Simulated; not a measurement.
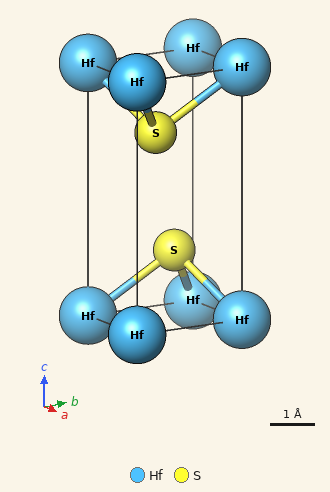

Figure 1. The input geometry (ball-and-stick view of the cell of the calculation, seen slightly off an axis). An atom can appear more than once, as a periodic image. Near neighbours in the periodic cell (some may lie outside the picture): Hf has 6 S at 2.54 Å; S has 3 Hf at 2.54 Å.

## Single-point calculation of HfS2

HfS2 (3 atoms in the cell), computed with DFT, PBEsol, plane waves, PAW, no spin polarisation.

The structure was built on a prototype by a generator. The geometry comes from this level: r2scan-rvv10. It belongs to a series of runs on one base structure; here: hamiltonian.xc = pbesol. Figures and captions count atoms from 1; the log counts them from 0 in places.

**Output**
```
scf.n_extra_bands = 4 over 19 filled bands (N_el = 38.0): the run solves 23 bands
Engine: dft, aarch64-unknown-linux-gnu
Pseudopotentials: kind: paw
Pseudopotential: Hf, paw, valence charge 26, recommended cutoff 420 eV (normal), Hf.paw
Pseudopotential: S, paw, valence charge 6, recommended cutoff 420 eV (normal), S.paw
Functional definition: PBEsol
  exchange = pbesol_x
  correlation = pbesol_c
Crystal: 3 atoms, lattice volume = 67.092 Å³
Basis set: ecut = 420 eV, 1315 PW (Γ), exchange–correlation on 50×50×80 points (8 copies of the dense FFT grid, shifted against one another)
Bands: 23, of which v1, the nominal top of the filled ones, is band 19 counted from 1 (18 counted from 0)
Symmetry: 12 space group operations
Space group: P-3m1 (ITA 164), of the structure as read, at distance tolerance 4.1e-5 Å
k-points: 24 of 144
Non-local potential: Hf, projectors of the file, l = 0: 3, l = 1: 2, l = 2: 2, l = 3: 3
Non-local potential: S, projectors of the file, l = 0: 2, l = 1: 2, l = 2: 2
PAW form: soft (Blöchl's): semilocal exchange-correlation on the pseudo side does not see the compensation charge
PAW frozen core: Hf, regenerated for the run's functional, and the local potential with it (the file was generated under x = pbe(κ = 0.804, μ = 0.2195149727645171), c = pbe(β = 0.06672455060314922))
PAW frozen core: S, regenerated for the run's functional, and the local potential with it (the file was generated under x = pbe(κ = 0.804, μ = 0.2195149727645171), c = pbe(β = 0.06672455060314922))
PAW one-centre angular grid: Hf, 590 points (default); XC on 64 Gauss nodes
PAW one-centre angular grid: S, 110 points (default); XC on 64 Gauss nodes
Initial density: superposition of atomic densities (neutral atoms: chi_scale 0, normalization atom), corrected by the library's trained network
Initial wavefunctions: pseudopotential atomic-orbital guess
Functional: x = pbesol(κ = 0.804, μ = 0.12345679012345678), c = pbesol(β = 0.046)
SCF iter   1: F=—  HF=-17372.561928 eV  |F-HF|=—  |Δ(HF+E_count)|=         —  Δρ=5.28e-3  dr2=3.78e-2  ethr=1.77e-3  ⟨swp⟩=4.8  Hψ=2074  notcnv=0  defer=46
preconditioner: auto → Resta (q_TF=auto, 2.482 Å⁻¹)  ε∞=5.5  [insulator: Δε(μ)=0.855 eV  Ē_g=11.644 eV  n_scr=22 (ndim 8)  ℏωp=24.8 eV  f_vac=0.071  ε∞_Penn≈5.5]
SCF iter   2: F=—  HF=-17372.554326 eV  |F-HF|=—  |Δ(HF+E_count)|=   7.60e-3  Δρ=1.65e-3  dr2=2.12e-3  ethr=9.96e-5  ⟨swp⟩=2.1  Hψ=874  notcnv=0  defer=45
SCF iter   3: F=—  HF=-17372.554246 eV  |F-HF|=—  |Δ(HF+E_count)|=   8.00e-5  Δρ=6.69e-4  dr2=2.94e-4  ethr=5.57e-6  ⟨swp⟩=2.0  Hψ=957  notcnv=0  defer=45
SCF iter   4: F=—  HF=-17372.554289 eV  |F-HF|=—  |Δ(HF+E_count)|=   4.31e-5  Δρ=3.45e-4  dr2=1.13e-4  ethr=7.74e-7  ⟨swp⟩=2.0  Hψ=932  notcnv=0  defer=23
SCF iter   5: F=—  HF=-17372.554321 eV  |F-HF|=—  |Δ(HF+E_count)|=   3.21e-5  Δρ=8.83e-5  dr2=5.94e-6  ethr=2.98e-7  ⟨swp⟩=2.0  Hψ=902  notcnv=0  defer=4
SCF iter   6: F=—  HF=-17372.554351 eV  |F-HF|=—  |Δ(HF+E_count)|=   2.99e-5  Δρ=2.89e-5  dr2=7.80e-7  ethr=1.56e-8  ⟨swp⟩=2.0  Hψ=1008  notcnv=0
SCF iter   7: F=-17372.554352 eV  HF=-17372.554352 eV  |F-HF|=4.50e-8  |Δ(HF+E_count)|=   7.00e-7  Δρ=6.23e-6  dr2=3.52e-8  ethr=2.63e-10  ⟨swp⟩=5.0  Hψ=2853  notcnv=0
SCF 1 converged in 7 iterations: F = -17372.554352 eV  dr2 = 3.52e-8
  greatest PAW one-centre occupation: 0.998 electrons in one spin orbital (limit 2), on the Hf atom at site 0 (counted from 0), in its partial waves of l = 3
```

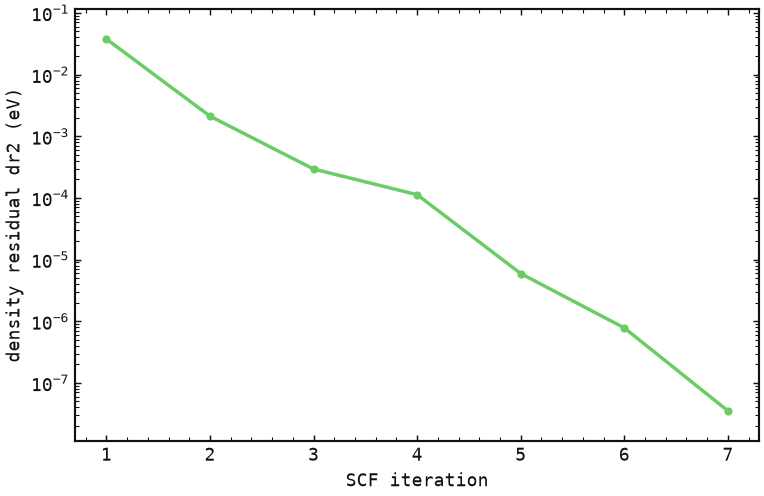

Figure 2. Convergence of the self-consistent field: density residual dr2 against the SCF iteration. The residual falls at every step.

```
SCF converged after 7 iterations
Free energy (F): -17372.554352 eV
Harris-Foulkes:  -17372.554352 eV  (|F-HF|=4.50e-8)
Internal energy: -17372.554352 eV  (E = F + TS)
E sigma→0 (E₀):  -17372.554352 eV
Fermi energy:    8.973004 eV
--- Per-component energies (eV) ---
  E_band       = -212.829517
  E_kinetic    = 633.882170
  E_local      = -8210.440183  (includes V_loc(G=0)·N_el)
  E_nonlocal   = -1180.940160
  E_hartree    = 3786.255987
  E_xc         = -489.330415
  E_vxc        = -439.880216  (∫ρ·V_xc dr)
  E_paw        = -7974.685654  (= ΣΔE_a)
  E_vpaw       = 1412.026965  (= ΣTr[D̂ρ^β])
  E_aug_tail   = 0.000002  (compensation charges beyond the density's cutoff)
  E_ewald      = -3938.671089
  E_core_change = 1.374990  (= ΣΔE_core)
  E_smearing   = -0.000000  (= −TS)
  E_closure    = 0.000000  (closes the sum)
  Σ components = -17372.554352   (vs F -17372.554352, Δ=0.00e0)
--- Forces (eV/Å), atoms counted from 1 ---
  atom   1  Hf     0.00000000     0.00000000     0.00000000
  atom   2  S     -0.00000000     0.00000000    -0.09066717
  atom   3  S      0.00000000    -0.00000000     0.09066717
  max |Σ_I F_I| component: 9.25e-18 eV/Å
--- Stress (GPa, compression-positive) ---
       -1.791636      -0.000000       0.000000
        0.000000      -1.791636       0.000000
        0.000000       0.000000      -0.430052
  P = ⅓ Tr σ = -1.3378 GPa (-13.378 kbar)
--- Band table (eV; the first three rows and the last of 24) ---
  k-point 0: bands = ["-53.0421", "-21.7382", "-21.6220", "-21.6220", "-4.1993", "-3.1736", "-3.0090", "-2.9887", "-2.9887", "-2.9808", "-2.9808", "-2.9667", "-2.2508", "4.1111", "6.1033", "6.1033", "8.8688", "8.8688", "8.9730", "10.8206", "10.8206", "11.4603", "14.2783"]
  k-point 1: bands = ["-53.0421", "-21.7384", "-21.6220", "-21.6220", "-4.0960", "-3.2054", "-3.0090", "-2.9887", "-2.9887", "-2.9808", "-2.9808", "-2.9667", "-2.4096", "4.5727", "6.1231", "6.1231", "8.0772", "8.8003", "8.8003", "10.7984", "10.7984", "11.6475", "14.5238"]
  k-point 2: bands = ["-53.0421", "-21.7385", "-21.6220", "-21.6220", "-3.9623", "-3.2652", "-3.0090", "-2.9887", "-2.9887", "-2.9808", "-2.9808", "-2.9667", "-2.5654", "5.2636", "6.1435", "6.1435", "7.0890", "8.7333", "8.7333", "10.7758", "10.7758", "11.7227", "14.7578"]
  k-point 23: bands = ["-53.0347", "-21.7587", "-21.7587", "-21.6946", "-3.0886", "-3.0886", "-2.9972", "-2.9932", "-2.9889", "-2.9889", "-2.9715", "-2.4727", "-2.4727", "5.1546", "5.1570", "5.1570", "6.7005", "7.1176", "7.1176", "11.6114", "12.2030", "12.2030", "15.1331"]
```

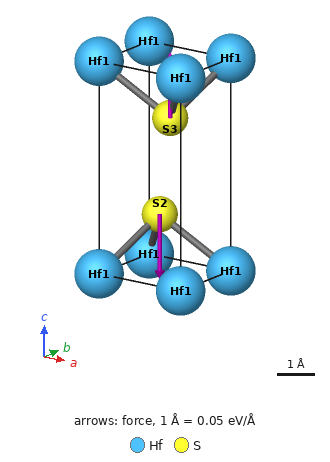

Figure 3. Forces on the atoms as pink arrows (ball-and-stick view of the cell of the calculation, seen slightly off an axis; atoms are numbered from 1 in the order of the input). The largest act on S2, S3 (0.09 eV/Å). The geometry is not a stationary point of this energy.

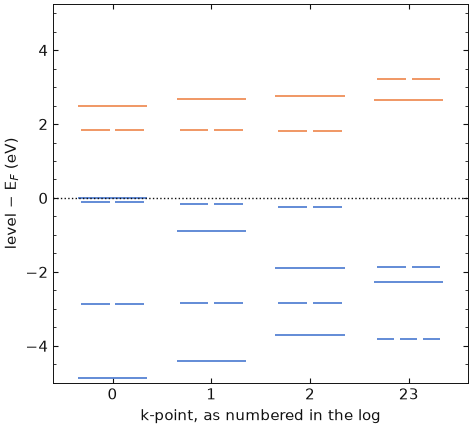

Figure 4. Kohn–Sham levels near the Fermi level (dotted) at the few k-points that the log prints; levels within 0.02 eV of each other stand side by side. Among these points the highest filled and lowest empty levels are 1.80 eV apart; the gap on the full mesh, 0.95 eV, has an edge at a point that isn't printed.

The run was set up as follows.

**Input**
```yaml
crystal:
  lattice:
    - [3.6302959563, 0.0, 0.0]
    - [-1.8151479781, 3.1439285214, 0.0]
    - [0.0, 0.0, 5.8783581538]
  atoms:
    - { symbol: Hf, position: [0.0, 0.0, 0.0] }
    - { symbol: S, position: [0.3333333333, 0.6666666667, 0.2446279711] }
    - { symbol: S, position: [0.6666666667, 0.3333333333, 0.7553720289] }
kpoints:
  mp_grid: { grid: [6, 6, 4] }
hamiltonian:
  xc: pbesol
scf:
  occupations: { method: fixed }
  n_extra_bands: 4
output:
  forces: true
  stress: true
  eigenvalues: true
```

Command:
```bash
dft run input.yaml --threads 4 --pin off --max-ram 3686MiB --backend cpu --events-out ev --progress --plain --runs-dir out
```

**Summary**

- outcome: converged
- space group (tolerance 0.01 Å): P-3m1 (164)
- electrons treated: 38
- free energy: −17372.5544 eV
- Fermi energy: 8.973 eV
- gap on the k-point mesh: 0.95 eV
- pressure: −1.34 GPa
- largest force (length of the vector): 0.091 eV/Å
- hardware: 4 threads of Arm Neoverse V1, 112 GiB of memory available, shared host
- wall time: 0.92 s (CPU time 2.8 s)
- peak memory: 0.36 GiB

**Remarks**

Settings noted for this run: hamiltonian.xc = pbesol. Spin–orbit coupling is left out, which matters for Hf.
